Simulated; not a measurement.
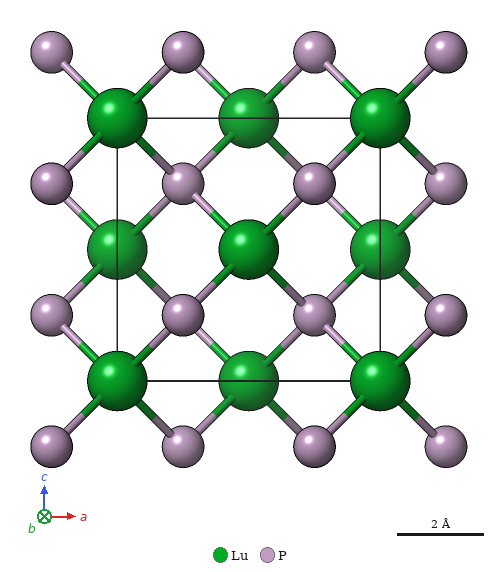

Starting structure of crystalline LuP (built on the zincblende type). A ball-and-stick model of the conventional cell (4 times the calculation's cell), seen along the b axis. Lengths and directions refer to the drawn axes.

Theory: DFT, HSE06, plane waves, PAW.

Input
```yaml
crystal:
  lattice:
    - [0.0, 3.0687481613, 3.0687481613]
    - [3.0687481613, 0.0, 3.0687481613]
    - [3.0687481613, 3.0687481613, 0.0]
  atoms:
    - { symbol: Lu, position: [0.0, 0.0, 0.0] }
    - { symbol: P, position: [0.25, 0.25, 0.25] }
kpoints:
  mp_grid: { grid: [4, 4, 4] }
hamiltonian:
  xc: hse06
scf:
  occupations: { method: fermi_dirac, width: 0.02 }
relax:
  f_tol: 0.005
  cell: {}
```

Run as
```bash
dft run input.yaml --threads 2 --pin off --max-ram 2211MiB --backend cpu --events-out ev --progress --plain --runs-dir out
```

**Predict the outcome.**

No atom moves by more than 0.005 Å relative to the cell. The volume changes by +1.6 %, with a = b = c 6.137 → 6.169 Å (+0.5 %). Near-neighbour distances that change, for instance: Lu1–P2 2.658 → 2.671 Å. The space group stays F-43m (No. 216). After 2 accepted moves (3 points after the start) the energy has fallen by 1.4 meV per atom. All forces vanish by symmetry, so only the cell relaxes. The pressure goes from 0.98 to −0.01 GPa. At 1 point the geometry stayed and the basis and grid were re-selected for the new cell (energy shift of 0.2 meV per atom at most each time).

Final geometry:

```
CELL_PARAMETERS angstrom
0.00000 3.08474 3.08474
3.08474 0.00000 3.08474
3.08474 3.08474 0.00000
ATOMIC_POSITIONS crystal
Lu 0.00000 0.00000 0.00000
P 0.25000 0.25000 0.25000
```

The HSE06 relaxation behind this (2 atoms in its input) took 77 s (wall time) on 2 threads (processor not recorded). The program was a development build.
